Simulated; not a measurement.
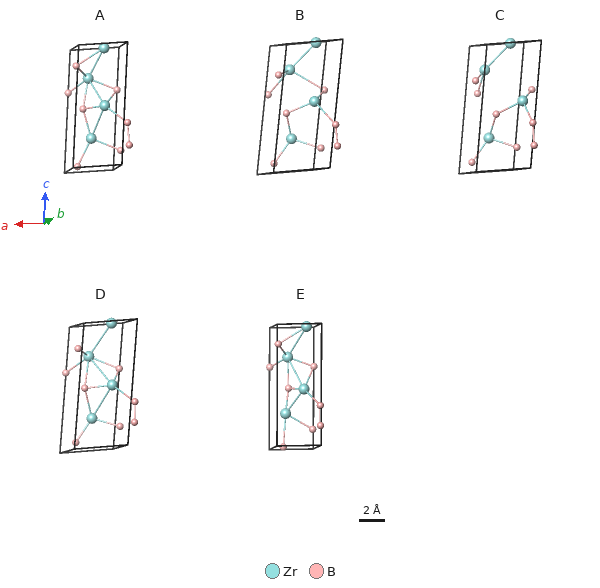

5 geometries from one relaxation of crystalline Zr$_{2}$B$_{3}$ (a generated structure, set up in P1) (coarse preliminary run), in shuffled order. Style: ball-and-stick. Shown: the cell of the calculation, from a free direction.

Method: DFT PBE, scalar-relativistic, plane waves, PAW. Settings: plane-wave cutoff 420 eV; k-point mesh 6 × 6 × 2; occupations gaussian; smearing width 0.2 eV; no spin polarisation; cell and atoms relaxed; force threshold 0.025 eV/Å; at most 60 steps.

Order the frames from highest to lowest energy.

E, A, D, B, C. They are steps 0, 5, 10, 15, 24, at +13.201 eV per cell of the calculation, +7.623 eV per cell of the calculation, +5.131 eV per cell of the calculation, +2.830 eV per cell of the calculation relative to the last. The atom that moves furthest relative to the cell is a B atom (1.66 Å roughly along [2 2 −1]). By element the largest moves are B 1.66 Å, Zr 1.28 Å. The drawn cell changes as follows: a 3.873 → 4.743 Å (+22.5 %), b 3.968 → 3.414 Å (−14.0 %), c 9.874 → 10.407 Å (+5.4 %), α 88.7° → 90.0°, β 90.0° → 96.3°, γ 121.9° → 136.0°; the volume changes by −10.3 %. Among the contacts that change: B–Zr 5.103 → 2.546 Å, B–B 4.251 → 1.904 Å, B–Zr 4.671 → 2.530 Å, B–Zr 4.635 → 2.508 Å. New near contacts form, among them: B–Zr (4.15 → 2.52 Å), B–Zr (4.23 → 2.53 Å), B–Zr (4.27 → 2.54 Å), B–Zr (4.29 → 2.53 Å). Near contacts open, among them: B–Zr (2.26 → 4.13 Å), B–Zr (2.48 → 4.46 Å), B–Zr (2.54 → 4.04 Å), Zr–Zr (2.99 → 4.70 Å). Among the angles between lasting bonds that change: Zr–B–Zr 170.7° → 69.7°, Zr–B–B 140.1° → 67.7°, Zr–B–B 66.0° → 137.5°. The space group (tolerance 0.01 Å) goes from P1 (No. 1) to Amm2 (No. 38). Over 22 accepted moves (24 points after the start) the energy falls by 13.201 eV per cell of the calculation. Largest force component: 8.2 eV/Å at the start, 0.012 eV/Å at the end. Pressure: 18.71 GPa at the start and −0.02 GPa at the end. The SCF was repeated twice at an unchanged geometry on a basis and grid sized afresh for the cell, which shifted the energy by 88.6 meV per cell of the calculation at most. Cost: 9.5 min on 1 thread of Intel(R) Xeon(R) Processor @ 2.70GHz, on a shared host, peak memory 0.49 GiB.
